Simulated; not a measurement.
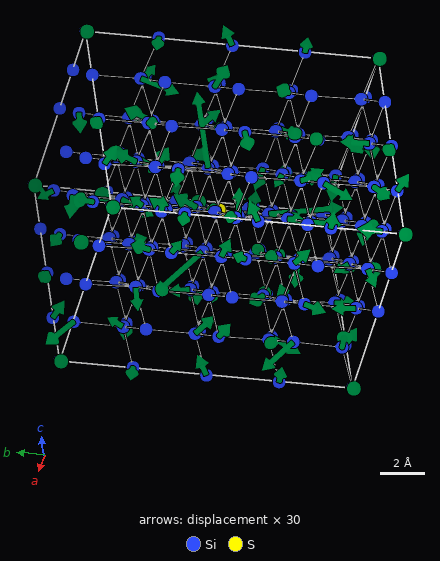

A relaxation of a defect cell of composition Si127S. The starting structure is drawn; green arrows show the displacements, magnified 30 times.

Style: ball-and-stick. Shown: the cell of the calculation, from a free direction.

Theory: DFT, PBEsol, PAW, plane waves. (plane-wave cutoff 420 eV; k-point mesh 1 × 1 × 1; mesh shifted by (0.25, 0.25, 0.25); no spin polarisation; atoms relaxed in a fixed cell; force threshold 0.03 eV/Å; at most 80 steps)

### Describe the change and its energy.

The largest moves, 0.12 Å, are those of Si atoms. Largest moves by element: Si 0.12 Å, S 0.03 Å. The cell doesn't change. Among the contacts that change: S–Si 2.335 → 2.474 Å, S–Si 2.354 → 2.471 Å, Si–Si 2.418 → 2.320 Å, Si–Si 2.437 → 2.351 Å. Bond angles that change, for instance: Si–Si–Si 108.1° → 111.9°, Si–Si–Si 109.8° → 106.0°, Si–Si–S 110.5° → 107.0°. The energy falls by 1.177 eV per cell of the calculation in 4 accepted moves (5 points after the start). The largest force component goes from 1.1 to 0.0097 eV/Å. The line search rejected the trial step at point 2 of the run, counted from 0.

Run time: the PBEsol relaxation behind this (128 atoms in its input) needed 15 s of wall time on one NVIDIA GB300 GPU, with 8 threads of Arm Neoverse V2. Launch command: `dft run in.yaml --threads 8 --pin off --max-ram 118750MiB --runs-dir r --events-out ev --progress --plain --backend cuda --devices 0,`. The host was shared with other jobs. The program was a development build.
